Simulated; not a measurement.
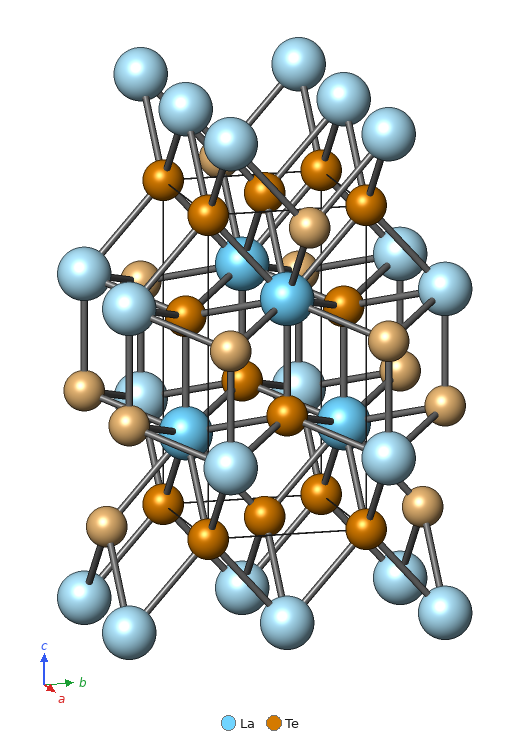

We look at a ball-and-stick model of the crystal slightly off an axis. The conventional unit cell is drawn as a box. The bonded neighbours beyond the faces are included, in fainter colours.

LaTe2, space group P4/nmm (No. 129), a = 4.576 Å, b = 4.576 Å, c = 9.254 Å, α = 90.00°, β = 90.00°, γ = 90.00°. Starting structure: a structure type known for this compound. Earlier steps of the study may have refined or changed the cell and positions. The program was used for an electronic-structure calculation on it.

This one geometry was computed with an electronic-structure code (DFT, plane waves, PAW) at four levels of theory: r2SCAN, PBE with spin-orbit coupling, PBEsol and LDA.

### Which level gives the highest pressure at this volume, and what does that say about its equilibrium volume?

Highest: r2SCAN (0.2 GPa) and PBE with spin-orbit coupling (0.0 GPa), which points to the largest equilibrium volume. Lowest, with the smallest volume: LDA (-4.0 GPa). Levels within 0.5 GPa of each other can't be told apart.

### How does the band gap change with the level of theory?

All levels give a metal.

### Collect the results in a table.

| level | cutoff (eV) | k-mesh of the run's cell | gap (eV) | pressure (GPa) |
| --- | --- | --- | --- | --- |
| r2SCAN | 500 | 6×6×4 | metal | 0.2 |
| PBE with spin-orbit coupling | 420 | 6×6×4 | metal | 0.0 |
| PBEsol | 420 | 6×6×4 | metal | -2.7 |
| LDA | 420 | 6×6×4 | metal | -4.0 |

Gaps are taken on the k-mesh, the band path or extra points of each run.

Wall-clock times with 6 atoms in the input: LDA single point, 3 s; PBEsol single point, 3.2 s; r2SCAN single point, 6.8 s; PBE single point with spin-orbit coupling, 31 s. They ran on 4 threads of Intel Xeon 6975P-C (Granite Rapids). Launch command: `dft run input.yaml --threads 4 --pin off --max-ram 8192MiB --backend cpu --events-out ev --progress --plain --runs-dir out`. The times give a sense of scale, and aren't a controlled comparison. The hosts were shared, and the program was a development build.
